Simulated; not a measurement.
System: Yb, space group P6_3/mmc (No. 194).

Structure:
```yaml
crystal:
  lattice:
    - [3.76474, 0.00000, 0.00000]
    - [-1.88237, 3.26036, 0.00000]
    - [0.00000, 0.00000, 6.19162]
  atoms:
    - { symbol: Yb, position: [0.33333, 0.66667, 0.25000] }
    - { symbol: Yb, position: [0.66667, 0.33333, 0.75000] }
```

Method: plane-wave DFT, scalar-relativistic PAW made under PBE with cores redone for the functional, no dispersion; the given relaxed cell is scaled uniformly, energy at zero smearing counts from the unscaled cell, pressure at the given Fermi-Dirac smearing is positive in compression. Level: revPBE, no spin polarisation.

wave cutoff 420 eV; smearing width 0.1 eV; k mesh 11×11×6.

V(given) is 38.00 Å³/atom.

What does the calculation give for the energy change per atom and pressure against V/V(given)? The V/V(given) takes the values 0.88, 0.92, 0.96, 1.00, 1.04, 1.08, 1.12.

A third-order Birch–Murnaghan fit gives V0 = 37.79 Å³/atom, B0 = 15.7 GPa and B′ = 3.6. The energy change per atom is 29.60 meV at V/V(given) 0.88 and 24.52 meV at 1.12; the lowest computed point is at V/V(given) 1.00 (0.00 meV). The pressure falls from 2.49 GPa at V/V(given) 0.88 to −1.52 GPa at 1.12, and changes sign near 1.00.

```csv
V/V(given),energy change per atom (meV),pressure (GPa)
0.88,29.60,2.49
0.92,11.65,1.49
0.96,2.29,0.66
1.00,0.00,-0.04
1.04,3.56,-0.62
1.08,11.99,-1.11
1.12,24.52,-1.52
```

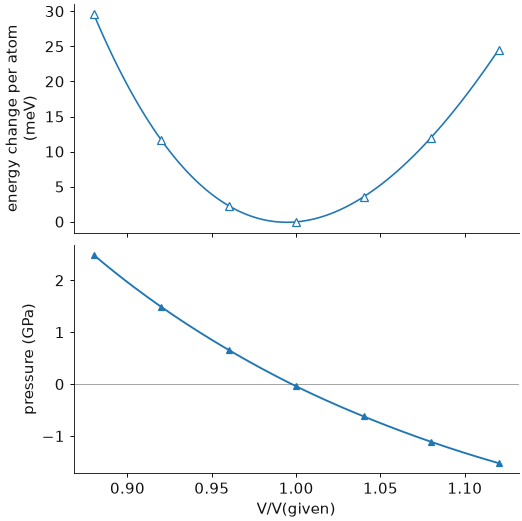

Cost: 7 timed runs behind this (revPBE equation of state; inputs of 2 atoms) needed 2.2 to 3.6 s of wall time each (median 3.2 s), on 2 threads of Intel Xeon 6975P-C (Granite Rapids). Launch command: `dft run input.yaml --threads 2 --pin off --max-ram 5120MiB --backend cpu --events-out ev --progress --plain --runs-dir out`. The hosts were shared, and the program was a development build.
